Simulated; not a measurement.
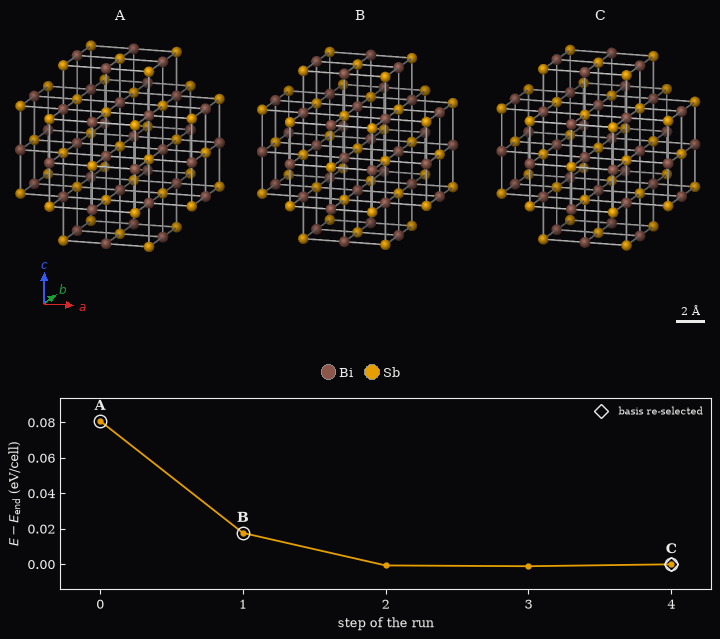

Frames of a relaxation of a crystal of BiSb (built on the LiH-225 type type), marked on the history of the run. The picture is a ball-and-stick view of the conventional cell (4 times the calculation's cell), seen slightly off an axis. Lengths and directions refer to the drawn axes.

Method: DFT, PBEsol, plane waves, PAW.

Input
```yaml
crystal:
  lattice:
    - [0.0, 3.24359476, 3.24359476]
    - [3.24359476, 0.0, 3.24359476]
    - [3.24359476, 3.24359476, 0.0]
  atoms:
    - { symbol: Bi, position: [0.0, 0.0, 0.0] }
    - { symbol: Sb, position: [0.5, 0.5, 0.5] }
kpoints:
  mp_grid: { grid: [6, 6, 6] }
hamiltonian:
  xc: pbesol
scf:
  occupations: { method: fermi_dirac, width: 0.03 }
relax:
  f_tol: 0.01
  cell: {}
  max_steps: 120
output:
  write_density: true
  write_potential: true
  elf: true
  volumetric_format: npy
```

Command:
```bash
dft run input.yaml --threads 2 --pin off --max-ram 29491MiB --backend cpu --events-out ev --progress --plain --runs-dir out
```

Describe the path.

Answer. The atoms keep their places relative to the cell (all moves are under 0.005 Å). The volume changes by −8.4 %, with a = b = c 6.487 → 6.301 Å (−2.9 %). Near-neighbour distances that change, for instance: Bi1–Sb2 3.244 → 3.151 Å. The space group stays Fm-3m (No. 225). After 3 accepted moves (4 points after the start) the energy has fallen by 80.9 meV per cell of the calculation. All forces vanish by symmetry, so only the cell relaxes. Pressure: −4.19 GPa at the start and −0.02 GPa at the end. The SCF was repeated once at an unchanged geometry on a basis and grid sized afresh for the cell, which shifted the energy by 1.1 meV per cell of the calculation at most. Cost: 3.9 s on 2 threads of AMD EPYC 7R13 Processor (Zen 3) (shared host), peak memory 0.38 GiB. Energy changes below include the shifts from bases selected anew. From step 0 to 1: volume −12.1 %, energy −63.2 meV per cell of the calculation. From step 1 to 4: volume +4.2 %, energy −17.7 meV per cell of the calculation.

```csv
step,"E − E(0), meV/atom","pressure, GPa","volume, Å³/atom",note
0,0.00,-4.19,34.126,
1,-31.58,2.55,30.013,
2,-40.75,-0.33,31.448,
3,-40.97,-0.02,31.276,
4,-40.43,-0.02,31.276,"same geometry, new basis"
```
